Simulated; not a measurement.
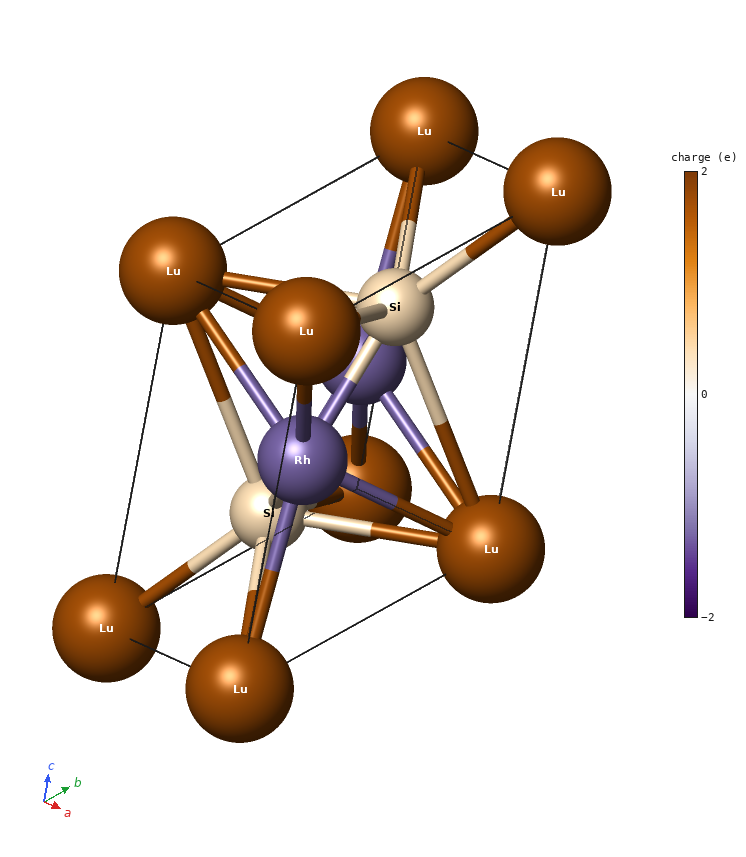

Ball-and-stick representation of a periodic structure, projected slightly off an axis. The parallelepiped is the simulation cell. The atoms of this LuSi$_{2}$Rh$_{2}$ cell are coloured by their Bader charge.

Run with an electronic-structure code, DFT, PAW plane waves, r2SCAN and these settings: a basis cut at 500 eV, k-point mesh 6×6×6, Fermi-Dirac smearing of 0.05 eV, no spin polarisation. The pressure of the cell is 12 GPa.

Question: What do the colours say about charge transfer?

Answer: Most positive: Lu; most negative: Rh. Charges: about Lu +1.7 e; Si +0.4 e; Rh -1.3 e.

The structure was taken from a generated cell, made by putting these elements into a known structure type (the compound may or may not exist in this form). The atoms were relaxed in a fixed cell with the program, DFT, PAW plane waves, r2SCAN.

At this level of theory the cell isn't at rest (compressed, at 12 GPa), so its distances can differ from those at equilibrium, the more so the softer the solid.

Time and hardware: the run behind this (5 atoms in its input) took 1.9 min of wall time on 2 threads of Arm Neoverse N1, with a peak memory of 0.67 GiB. The host was shared, and the program was a development build.
